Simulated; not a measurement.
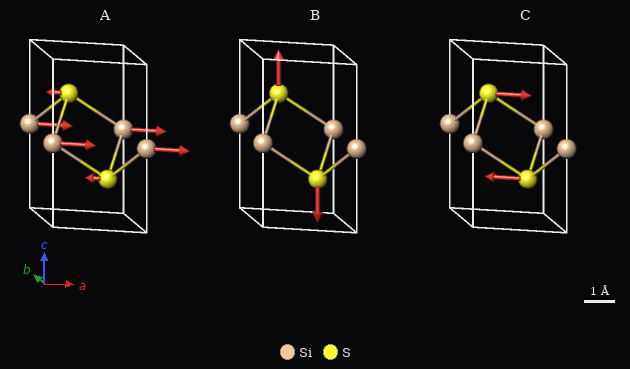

Modes of solid SiS2 (a generated structure), space group P-3m1 (No. 164), at the zone centre (one member of each degenerate set). The red arrows are the displacements of the atoms (eigenvector over the root of the mass), of arbitrary overall length and sign. A ball-and-stick model of the cell of the calculation, seen slightly off an axis.

Level of theory: DFT PBE+D3(BJ), scalar-relativistic, plane waves, PAW.

Frequencies are those without the non-analytic (LO–TO) term.

### Give the symmetry species and the selection rules of each.

A is E_u, infrared-active by symmetry (354 cm⁻¹). B is A₁g, Raman-active by symmetry (379 cm⁻¹). C is E_g, Raman-active by symmetry (235 cm⁻¹). The crystal has a centre of inversion, so no mode is both.

The PBE+D3(BJ) phonon run behind this took 5.8 min of wall time on one thread of Intel Xeon Platinum 8488C (Sapphire Rapids), with a peak memory of 0.99 GiB. The host was shared, so the time is rough. The program was a development build.
